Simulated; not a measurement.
**Single-point calculation of CoO (part 1 of 3)**

CoO (F-43m, 2 atoms in the cell), computed with DFT PBEsol+U+J, scalar-relativistic, plane waves, PAW, U = 4 eV, J = 0.9 eV on Co atom 1 d, spin-polarised.

The structure was built on a prototype by a generator; it need not be a known phase. The run did not end well. It belongs to a series of runs on one base structure; here: site moments held. Figures and captions count atoms from 1; the log counts them from 0 in places.

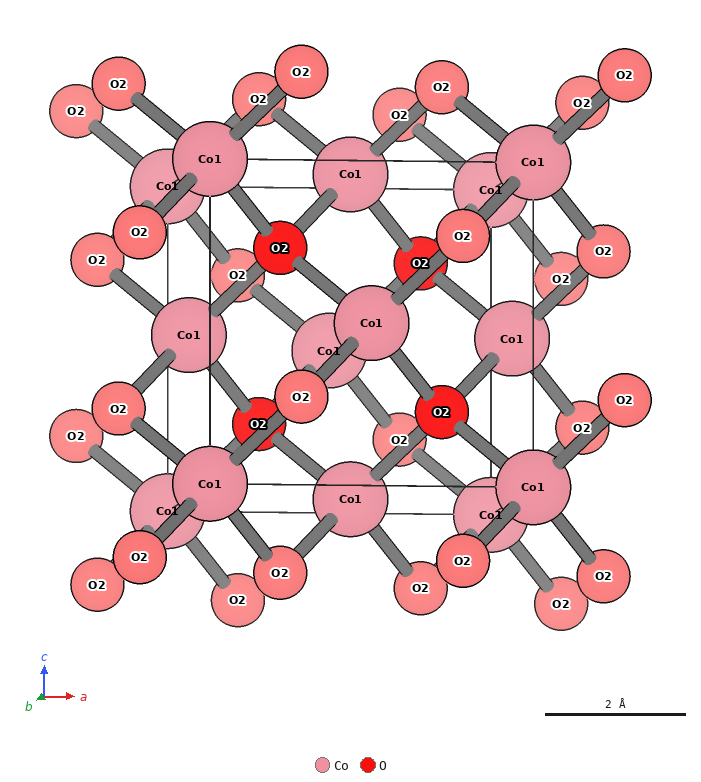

Figure 1. The structure as given in the input (ball-and-stick view of the cell 4 times as large as that of the calculation, set on its symmetry axes, seen at an oblique angle; neighbours outside the cell are drawn fainter; atoms are numbered from 1 in the order of the input). Near neighbours in the crystal (not all of them lie inside the picture): Co has 4 O at 2.03 Å; O has 4 Co at 2.03 Å.

The input
```yaml
crystal:
  lattice:
    - [0.0, 2.34364184, 2.34364184]
    - [2.34364184, 0.0, 2.34364184]
    - [2.34364184, 2.34364184, 0.0]
  atoms:
    - { symbol: Co, position: [0.0, 0.0, 0.0], spin: 0.75 }
    - { symbol: O, position: [0.25, 0.25, 0.25] }
basis:
  ecutwfc: 420
  ecutrho_ratio: 4
kpoints:
  mp_grid: { grid: [7, 7, 7] }
hamiltonian:
  xc: pbesol
  hubbard: { sites: [{ site: 0, l: d, u: 4.0, j: 0.9 }] }
scf:
  occupations: { method: gaussian, width: 0.05 }
  lower_state_search: "off"
  max_iter: 150
output:
  forces: true
  stress: true
  eigenvalues: true
  populations: true
  hubbard: { sites: [{ site: 0, l: d }] }
magnetization:
  spin_polarized: true
  spin_locking: { lock_spins: true }
```

Run as:
```bash
dft run input.yaml --threads 2 --pin off --max-ram 3072MiB --backend cpu --events-out ev --progress --plain --runs-dir out
```

What the program printed
```
Warning: output.stress: scf.convergence.dr2_threshold = 1e-7 eV (the SCF's general default) is looser than the 2e-10 eV advised for a printed stress (1e-10 eV for each atom of the cell: 2). What an SCF threshold leaves in a stress goes as its square root, and in the free energy as the threshold itself, and one threshold admits the most on a small cell: of the crystals measured, under no hybrid functional and no lock of the moments, on runs that ended without the residual-converged pass, on stresses that held no estimate of that error, the worst erred by over 100 MPa in a component at 1e-7 eV an atom and by under 5 at 1e-10. Set scf.convergence.dr2_threshold to 2e-10 eV or tighter. The threshold is an SCF's pass mark: one that does not reach it within its budget of iterations ends unconverged, or closes short of it on a stop that the run arms, and scf.convergence.dr2_threshold's page says what that costs each kind of run
Warning: output.stress: the lock of the moments that magnetization.spin_locking holds to the close lets an SCF meet its threshold on dr2 anywhere within the lock's freeze window, and the stress can move with the moments there: no threshold on dr2 bounds that. The window is the square root of the freeze energy over magnetization.spin_locking.lambda. Set magnetization.spin_locking.freeze_energy_tol to 1e-7 of magnetization.spin_locking.lambda or tighter (1e-7 eV at magnetization.spin_locking.lambda's default), and hold the SCF's own gates tight with it: the threshold on dr2 and, on a non-collinear run, whose gate on the magnetisation can be let go, scf.convergence.magnetization_residual_energy_tol, under 2e-7 eV over the cell's volume in cubic angstroms (a run under these bars is not thereby shown to hold its stress)
Co: projections on atomic orbitals take those of the free atom [Ne] 3s2 3p6 3d7 4s2, of charge +0.00 (hamiltonian.pseudopotentials.projection_atoms); the dataset's partial waves leave at most 1.4e-6 of an orbital's norm unspanned inside its sphere
O: projections on atomic orbitals take those of the free atom [He] 2s2 2p4, of charge +0.00 (hamiltonian.pseudopotentials.projection_atoms); the dataset's partial waves leave at most 1.9e-8 of an orbital's norm unspanned inside its sphere
Engine: dft, aarch64-unknown-linux-gnu
Pseudopotentials: kind: paw
Pseudopotential: Co, paw, valence charge 17, recommended cutoff 420 eV (normal), Co.paw
Pseudopotential: O, paw, valence charge 6, recommended cutoff 420 eV (normal), O.paw
Functional definition: PBEsol
  exchange = pbesol_x
  correlation = pbesol_c
Crystal: 2 atoms, lattice volume = 25.746 Å³
Basis set: ecut = 420 eV, 531 PW (Γ), exchange–correlation on 48×48×48 points (8 copies of the dense FFT grid, shifted against one another)
Bands: 16, of which v1, the nominal top of the filled ones, is band 12 counted from 1 (11 counted from 0)
Symmetry: 24 space group operations
Space group: F-43m (ITA 216), of the structure as read, at distance tolerance 3.0e-5 Å
Magnetic group: BNS 216.74 (UNI 1576), of the structure as read, at distance tolerance 3.0e-5 Å
k-points: 20 of 343 (time reversal used)
Non-local potential: Co, projectors of the file, l = 0: 3, l = 1: 2, l = 2: 3, l = 3: 1
Non-local potential: O, projectors of the file, l = 0: 2, l = 1: 2, l = 2: 1
PAW form: soft (Blöchl's): semilocal exchange-correlation on the pseudo side does not see the compensation charge
PAW frozen core: Co, regenerated for the run's functional, and the local potential with it (the file was generated under x = pbe(κ = 0.804, μ = 0.2195149727645171), c = pbe(β = 0.06672455060314922))
PAW frozen core: O, regenerated for the run's functional, and the local potential with it (the file was generated under x = pbe(κ = 0.804, μ = 0.2195149727645171), c = pbe(β = 0.06672455060314922))
PAW one-centre angular grid: Co, 590 points (default); XC on 64 Gauss nodes
PAW one-centre angular grid: O, 110 points (default); XC on 64 Gauss nodes
Initial density: superposition of atomic densities (chi_scale 0.1, normalization cell, long waves kept (reshape's long-wave potential 0.00 eV rms))
Starting moments: Σ|m| = 0.75 μB on 1 of 2 sites
Initial wavefunctions: pseudopotential atomic-orbital guess
Functional: x = pbesol(κ = 0.804, μ = 0.12345679012345678), c = pbesol(β = 0.046)
SCF iter   1: F=-5605.638761 eV  HF=-5654.464182 eV  |F-HF|=4.88e1  |Δ(HF+E_count)|=         —  Δρ=2.71e-1 (↑2.26e-1 ↓2.71e-1)  dr2=5.34e1  dr2_m=1.27e-1  M=0.537 μB ∫|m|=0.538 μB  β_m=0.30  ethr=3.10e-3  ⟨swp⟩=5.5  Hψ=2951  notcnv=0
preconditioner: auto → none  [metal: Δε(μ)=0.010 eV  Ē_g=11.764 eV  σ=0.050 eV  W_gap=0.11  n_scr=8 (ndim 8)  ℏωp=28.3 eV  f_vac=0.000  D(μ)=2.95/eV (n_scr^D=50)]
SCF iter   2: F=-5599.399667 eV  HF=-5660.711748 eV  |F-HF|=6.13e1  |Δ(HF+E_count)|=    6.25e0  Δρ=5.06e-1 (↑1.62e-1 ↓5.06e-1)  dr2=6.84e1  dr2_m=1.08e1  M=3.101 μB ∫|m|=3.156 μB  β_m=0.18  ethr=3.10e-3  ⟨swp⟩=4.0  Hψ=2018  notcnv=0  defer=29
SCF iter   3: F=-5644.360362 eV  HF=-5650.609908 eV  |F-HF|=6.25e0  |Δ(HF+E_count)|=    1.01e1  Δρ=2.25e-1 (↑8.55e-2 ↓2.25e-1)  dr2=7.98e0  dr2_m=4.22e0  M=2.386 μB ∫|m|=2.386 μB  β_m=0.47  ethr=3.10e-3  ⟨swp⟩=3.0  Hψ=1710  notcnv=0  defer=29
SCF iter   4: F=-5649.065053 eV  HF=-5650.243775 eV  |F-HF|=1.18e0  |Δ(HF+E_count)|=   3.66e-1  Δρ=5.72e-2 (↑5.37e-2 ↓5.72e-2)  dr2=1.56e0  dr2_m=1.99e-2  M=1.547 μB ∫|m|=1.552 μB  β_m=0.50  ethr=3.10e-3  ⟨swp⟩=2.9  Hψ=1475  notcnv=0  defer=27
SCF iter   5: F=-5649.953444 eV  HF=-5650.155056 eV  |F-HF|=2.02e-1  |Δ(HF+E_count)|=   8.87e-2  Δρ=1.85e-2 (↑1.85e-2 ↓1.31e-2)  dr2=2.28e-1  dr2_m=7.89e-3  M=1.689 μB ∫|m|=1.696 μB  β_m=0.52  ethr=3.10e-3  ⟨swp⟩=2.3  Hψ=1592  notcnv=0  defer=26
SCF iter   6: F=-5650.283120 eV  HF=-5650.305350 eV  |F-HF|=2.22e-2  |Δ(HF+E_count)|=   1.50e-1  Δρ=7.92e-3 (↑7.92e-3 ↓7.35e-3)  dr2=7.00e-2  dr2_m=1.12e-3  M=1.798 μB ∫|m|=1.810 μB  β_m=0.72  ethr=9.93e-4  ⟨swp⟩=2.0  Hψ=1064  notcnv=0  defer=31
SCF iter   7: F=-5650.385281 eV  HF=-5650.430988 eV  |F-HF|=4.57e-2  |Δ(HF+E_count)|=   1.26e-1  Δρ=2.02e-2 (↑1.39e-2 ↓2.02e-2)  dr2=9.41e-2  dr2_m=4.88e-2  M=1.754 μB ∫|m|=1.772 μB  β_m=0.86  ethr=3.04e-4  ⟨swp⟩=2.0  Hψ=884  notcnv=0  defer=32  recentre
SCF iter   8: F=-5650.310813 eV  HF=-5650.310883 eV  |F-HF|=7.09e-5  |Δ(HF+E_count)|=   1.20e-1  Δρ=4.54e-3 (↑4.54e-3 ↓3.71e-3)  dr2=4.23e-3  dr2_m=3.08e-3  M=1.753 μB ∫|m|=1.770 μB  β_m=0.93  ethr=3.04e-4  ⟨swp⟩=2.1  Hψ=992  notcnv=0  defer=33
SCF iter   9: F=-5650.297697 eV  HF=-5650.302970 eV  |F-HF|=5.27e-3  |Δ(HF+E_count)|=   7.91e-3  Δρ=6.19e-3 (↑2.66e-3 ↓6.19e-3)  dr2=1.01e-2  dr2_m=2.82e-3  M=1.809 μB ∫|m|=1.827 μB  β_m=0.93  ethr=1.84e-5  ⟨swp⟩=2.1  Hψ=1124  notcnv=0  defer=32
SCF iter  10: F=-5650.323527 eV  HF=-5650.323531 eV  |F-HF|=3.10e-6  |Δ(HF+E_count)|=   2.06e-2  Δρ=1.42e-3 (↑7.20e-4 ↓1.42e-3)  dr2=1.94e-4  dr2_m=2.43e-4  M=1.807 μB ∫|m|=1.826 μB  β_m=0.96  ethr=1.84e-5  ⟨swp⟩=2.2  Hψ=880  notcnv=0  defer=32
SCF iter  11: F=-5650.331528 eV  HF=-5650.331532 eV  |F-HF|=3.89e-6  |Δ(HF+E_count)|=   8.00e-3  Δρ=2.56e-4 (↑1.15e-4 ↓2.56e-4)  dr2=8.36e-6  dr2_m=4.97e-6  M=1.804 μB ∫|m|=1.823 μB  β_m=0.98  ethr=8.41e-7  ⟨swp⟩=2.4  Hψ=978  notcnv=0  defer=32
SCF iter  12: F=-5650.329689 eV  HF=-5650.329689 eV  |F-HF|=1.00e-7  |Δ(HF+E_count)|=   1.84e-3  Δρ=2.94e-5 (↑2.94e-5 ↓2.68e-5)  dr2=2.16e-7  dr2_m=1.01e-7  M=1.804 μB ∫|m|=1.823 μB  β_m=0.93  ethr=3.64e-8  ⟨swp⟩=2.2  Hψ=915  notcnv=0  defer=32
SCF iter  13: F=-5650.329870 eV  HF=-5650.329870 eV  |F-HF|=3.70e-9  |Δ(HF+E_count)|=   1.82e-4  Δρ=8.98e-6 (↑8.40e-6 ↓8.98e-6)  dr2=2.66e-9  dr2_m=1.69e-8  M=1.804 μB ∫|m|=1.823 μB  β_m=0.93  ethr=4.35e-10  ⟨swp⟩=7.6  Hψ=3053  notcnv=0
SCF iter  14: F=-5650.329822 eV  HF=-5650.329822 eV  |F-HF|=7.82e-11  |Δ(HF+E_count)|=   4.81e-5  Δρ=1.87e-6 (↑7.15e-7 ↓1.87e-6)  dr2=2.61e-10  dr2_m=3.69e-10  M=1.804 μB ∫|m|=1.823 μB  ethr=1.15e-11  ⟨swp⟩=1.1  Hψ=1687  notcnv=0
Constraint outer step 1 at iter 14: max|Δm| = 6.61e-1 μB  λ_eff = 1.000 eV/μB²  [c0 t0: gradient δμ = +1.322e0 eV/μB]
Mixer restart at iter 14: flushing history
SCF iter  15: F=-5657.141236 eV  HF=-5652.281918 eV  |F-HF|=4.86e0  |Δ(HF+E_count)|=         —  Δρ=3.20e-1 (↑3.07e-1 ↓3.20e-1)  dr2=2.21e-1  dr2_m=2.29e1  M=-1.639 μB ∫|m|=1.692 μB  β_m=0.93  ethr=1.13e-12  ⟨swp⟩=8.2  Hψ=3692  notcnv=0
SCF iter  16: F=-5661.243597 eV  HF=-5654.449804 eV  |F-HF|=6.79e0  |Δ(HF+E_count)|=    2.17e0  Δρ=4.34e-1 (↑3.86e-1 ↓4.34e-1)  dr2=1.42e0  dr2_m=3.91e1  M=2.977 μB ∫|m|=2.979 μB  β_m=0.01  ethr=9.59e-4  ⟨swp⟩=3.0  Hψ=1702  notcnv=0  defer=30
SCF iter  17: F=-5661.102043 eV  HF=-5654.352653 eV  |F-HF|=6.75e0  |Δ(HF+E_count)|=   9.72e-2  Δρ=4.31e-1 (↑3.84e-1 ↓4.31e-1)  dr2=1.36e0  dr2_m=3.86e1  M=2.969 μB ∫|m|=2.971 μB  β_m=0.01  ethr=9.59e-4  ⟨swp⟩=1.8  Hψ=944  notcnv=0  defer=14
SCF iter  18: F=-5660.793316 eV  HF=-5654.430032 eV  |F-HF|=6.36e0  |Δ(HF+E_count)|=   7.74e-2  Δρ=4.36e-1 (↑3.81e-1 ↓4.36e-1)  dr2=1.82e0  dr2_m=3.88e1  M=2.986 μB ∫|m|=2.988 μB  β_m=0.00  ethr=9.59e-4  ⟨swp⟩=2.0  Hψ=844  notcnv=0  defer=18
SCF iter  19: F=-5661.005504 eV  HF=-5654.264373 eV  |F-HF|=6.74e0  |Δ(HF+E_count)|=   1.66e-1  Δρ=4.27e-1 (↑3.82e-1 ↓4.27e-1)  dr2=1.25e0  dr2_m=3.82e1  M=2.956 μB ∫|m|=2.958 μB  β_m=0.01  ethr=9.59e-4  ⟨swp⟩=2.0  Hψ=820  notcnv=0  defer=18
SCF iter  20: F=-5660.919214 eV  HF=-5653.930188 eV  |F-HF|=6.99e0  |Δ(HF+E_count)|=   3.34e-1  Δρ=3.93e-1 (↑3.83e-1 ↓3.93e-1)  dr2=2.38e-1  dr2_m=3.52e1  M=2.788 μB ∫|m|=2.790 μB  β_m=0.01  ethr=9.59e-4  ⟨swp⟩=2.5  Hψ=1249  notcnv=0  defer=20
SCF iter  21: F=-5659.663420 eV  HF=-5653.409156 eV  |F-HF|=6.25e0  |Δ(HF+E_count)|=   5.21e-1  Δρ=3.80e-1 (↑3.61e-1 ↓3.80e-1)  dr2=2.40e-1  dr2_m=3.22e1  M=2.738 μB ∫|m|=2.739 μB  β_m=0.01  ethr=9.59e-4  ⟨swp⟩=2.0  Hψ=833  notcnv=0  defer=32
SCF iter  22: F=-5657.039432 eV  HF=-5652.207746 eV  |F-HF|=4.83e0  |Δ(HF+E_count)|=    1.20e0  Δρ=3.38e-1 (↑3.15e-1 ↓3.38e-1)  dr2=2.24e-1  dr2_m=2.50e1  M=2.534 μB ∫|m|=2.536 μB  β_m=0.01  ethr=9.59e-4  ⟨swp⟩=2.0  Hψ=835  notcnv=0  defer=32
SCF iter  23: F=-5651.001767 eV  HF=-5650.034985 eV  |F-HF|=9.67e-1  |Δ(HF+E_count)|=    2.17e0  Δρ=2.16e-1 (↑1.74e-1 ↓2.16e-1)  dr2=9.13e-1  dr2_m=8.81e0  M=1.880 μB ∫|m|=1.914 μB  β_m=0.04  ethr=9.59e-4  ⟨swp⟩=2.7  Hψ=1331  notcnv=0  defer=31
SCF iter  24: F=-5649.952512 eV  HF=-5649.638931 eV  |F-HF|=3.14e-1  |Δ(HF+E_count)|=   3.96e-1  Δρ=1.13e-1 (↑8.01e-2 ↓1.13e-1)  dr2=2.31e-1  dr2_m=2.14e0  M=-0.204 μB ∫|m|=0.551 μB  β_m=0.04  ethr=9.59e-4  ⟨swp⟩=3.3  Hψ=1409  notcnv=0  defer=30
SCF iter  25: F=-5649.301787 eV  HF=-5649.319982 eV  |F-HF|=1.82e-2  |Δ(HF+E_count)|=   3.19e-1  Δρ=1.48e-2 (↑6.07e-3 ↓1.48e-2)  dr2=4.13e-2  dr2_m=1.32e-2  M=0.488 μB ∫|m|=0.721 μB  β_m=0.15  ethr=9.59e-4  ⟨swp⟩=2.4  Hψ=1010  notcnv=0  defer=16
SCF iter  26: F=-5649.464466 eV  HF=-5649.377738 eV  |F-HF|=8.67e-2  |Δ(HF+E_count)|=   5.78e-2  Δρ=4.13e-2 (↑3.41e-2 ↓4.13e-2)  dr2=2.18e-2  dr2_m=3.21e-1  M=0.244 μB ∫|m|=0.584 μB  β_m=0.57  ethr=1.79e-4  ⟨swp⟩=2.0  Hψ=781  notcnv=0  defer=17  recentre
SCF iter  27: F=-5649.310685 eV  HF=-5649.297703 eV  |F-HF|=1.30e-2  |Δ(HF+E_count)|=   8.00e-2  Δρ=5.58e-3 (↑5.58e-3 ↓1.18e-3)  dr2=2.00e-3  dr2_m=1.87e-3  M=0.505 μB ∫|m|=0.768 μB  β_m=0.79  ethr=9.47e-5  ⟨swp⟩=2.1  Hψ=1023  notcnv=0  defer=17
SCF iter  28: F=-5649.996808 eV  HF=-5649.489209 eV  |F-HF|=5.08e-1  |Δ(HF+E_count)|=   1.92e-1  Δρ=9.60e-2 (↑9.60e-2 ↓8.82e-2)  dr2=1.02e-1  dr2_m=1.93e0  M=-0.365 μB ∫|m|=0.800 μB  β_m=0.79  ethr=8.69e-6  ⟨swp⟩=2.0  Hψ=1346  notcnv=0  defer=17
SCF iter  29: F=-5649.521384 eV  HF=-5649.377724 eV  |F-HF|=1.44e-1  |Δ(HF+E_count)|=   1.11e-1  Δρ=4.75e-2 (↑4.75e-2 ↓4.58e-2)  dr2=2.52e-2  dr2_m=4.92e-1  M=0.103 μB ∫|m|=0.593 μB  β_m=0.89  ethr=8.69e-6  ⟨swp⟩=2.8  Hψ=1342  notcnv=0  defer=11
SCF iter  30: F=-5649.424405 eV  HF=-5649.381300 eV  |F-HF|=4.31e-2  |Δ(HF+E_count)|=   3.58e-3  Δρ=3.89e-2 (↑3.89e-2 ↓3.13e-2)  dr2=3.71e-2  dr2_m=2.79e-1  M=0.273 μB ∫|m|=0.545 μB  β_m=0.95  ethr=8.69e-6  ⟨swp⟩=2.0  Hψ=1294  notcnv=0  defer=11
SCF iter  31: F=-5649.363545 eV  HF=-5649.340017 eV  |F-HF|=2.35e-2  |Δ(HF+E_count)|=   4.13e-2  Δρ=2.31e-2 (↑2.31e-2 ↓2.08e-2)  dr2=4.36e-3  dr2_m=1.11e-1  M=0.372 μB ∫|m|=0.557 μB  β_m=0.97  ethr=8.69e-6  ⟨swp⟩=1.8  Hψ=1077  notcnv=0  defer=11
SCF iter  32: F=-5649.299364 eV  HF=-5649.298532 eV  |F-HF|=8.32e-4  |Δ(HF+E_count)|=   4.15e-2  Δρ=3.28e-3 (↑3.28e-3 ↓2.02e-3)  dr2=5.38e-4  dr2_m=1.48e-3  M=0.527 μB ∫|m|=0.663 μB  β_m=0.99  ethr=8.69e-6  ⟨swp⟩=2.2  Hψ=921  notcnv=0  defer=14
SCF iter  33: F=-5649.306432 eV  HF=-5649.304864 eV  |F-HF|=1.57e-3  |Δ(HF+E_count)|=   6.33e-3  Δρ=5.79e-3 (↑5.79e-3 ↓5.25e-3)  dr2=3.34e-4  dr2_m=7.00e-3  M=0.503 μB ∫|m|=0.626 μB  ethr=2.34e-6  ⟨swp⟩=2.4  Hψ=940  notcnv=0  defer=14
Constraint outer step 2 at iter 33: max|Δm| = 3.14e-1 μB  λ_eff = 1.000 eV/μB²  [c0 t0: secant δμ = -4.262e-1 eV/μB]
Mixer restart at iter 33: flushing history
SCF iter  34: F=-5649.921040 eV  HF=-5649.523785 eV  |F-HF|=3.97e-1  |Δ(HF+E_count)|=         —  Δρ=1.07e-1 (↑9.23e-2 ↓1.07e-1)  dr2=1.12e-1  dr2_m=2.31e0  M=1.659 μB ∫|m|=1.673 μB  β_m=0.99  ethr=1.45e-6  ⟨swp⟩=3.0  Hψ=1552  notcnv=0  defer=14
SCF iter  35: F=-5648.431093 eV  HF=-5651.500660 eV  |F-HF|=3.07e0  |Δ(HF+E_count)|=    1.98e0  Δρ=2.58e-1 (↑1.39e-1 ↓2.58e-1)  dr2=5.35e0  dr2_m=8.55e0  M=-0.416 μB ∫|m|=0.549 μB  β_m=0.13  ethr=4.86e-4  ⟨swp⟩=2.9  Hψ=1658  notcnv=0  defer=30  recentre
SCF iter  36: F=-5649.614489 eV  HF=-5649.536648 eV  |F-HF|=7.78e-2  |Δ(HF+E_count)|=    1.96e0  Δρ=1.07e-1 (↑7.56e-2 ↓1.07e-1)  dr2=3.87e-1  dr2_m=1.92e0  M=1.654 μB ∫|m|=1.672 μB  β_m=0.15  ethr=4.86e-4  ⟨swp⟩=3.0  Hψ=1544  notcnv=0  defer=16
SCF iter  37: F=-5649.559354 eV  HF=-5649.484868 eV  |F-HF|=7.45e-2  |Δ(HF+E_count)|=   5.18e-2  Δρ=5.38e-2 (↑5.38e-2 ↓4.31e-2)  dr2=3.69e-2  dr2_m=5.45e-1  M=1.316 μB ∫|m|=1.342 μB  β_m=0.35  ethr=4.86e-4  ⟨swp⟩=2.6  Hψ=1291  notcnv=0  defer=28
SCF iter  38: F=-5649.628998 eV  HF=-5649.618783 eV  |F-HF|=1.02e-2  |Δ(HF+E_count)|=   1.34e-1  Δρ=1.64e-2 (↑1.64e-2 ↓1.39e-2)  dr2=1.70e-3  dr2_m=5.36e-2  M=0.874 μB ∫|m|=0.956 μB  β_m=0.51  ethr=1.60e-4  ⟨swp⟩=2.9  Hψ=1125  notcnv=0  defer=27
SCF iter  39: F=-5649.574830 eV  HF=-5649.574393 eV  |F-HF|=4.37e-4  |Δ(HF+E_count)|=   4.44e-2  Δρ=2.40e-3 (↑2.40e-3 ↓6.58e-4)  dr2=6.00e-4  dr2_m=5.23e-4  M=0.975 μB ∫|m|=1.046 μB  β_m=0.76  ethr=7.40e-6  ⟨swp⟩=1.5  Hψ=872  notcnv=0  defer=29
SCF iter  40: F=-5649.578608 eV  HF=-5649.577973 eV  |F-HF|=6.35e-4  |Δ(HF+E_count)|=   3.58e-3  Δρ=2.96e-3 (↑2.96e-3 ↓2.43e-3)  dr2=6.23e-4  dr2_m=1.38e-3  M=0.971 μB ∫|m|=1.057 μB  β_m=0.88  ethr=2.61e-6  ⟨swp⟩=2.2  Hψ=958  notcnv=0  defer=29
SCF iter  41: F=-5649.578241 eV  HF=-5649.578377 eV  |F-HF|=1.36e-4  |Δ(HF+E_count)|=   4.04e-4  Δρ=2.71e-3 (↑2.71e-3 ↓1.18e-3)  dr2=1.86e-3  dr2_m=2.90e-4  M=0.997 μB ∫|m|=1.101 μB  β_m=0.94  ethr=2.61e-6  ⟨swp⟩=2.1  Hψ=1281  notcnv=0  defer=23
SCF iter  42: F=-5649.577004 eV  HF=-5649.576356 eV  |F-HF|=6.48e-4  |Δ(HF+E_count)|=   2.02e-3  Δρ=2.23e-3 (↑2.23e-3 ↓1.09e-3)  dr2=1.03e-3  dr2_m=3.79e-4  M=1.003 μB ∫|m|=1.106 μB  β_m=0.16  ethr=2.61e-6  ⟨swp⟩=2.7  Hψ=1223  notcnv=0  defer=20
```

The run behind this (2 atoms in its input) lasted 24 s of wall time on 2 threads of Arm Neoverse N1, with a peak memory of 0.26 GiB. The host was shared with other jobs. The program was a development build.
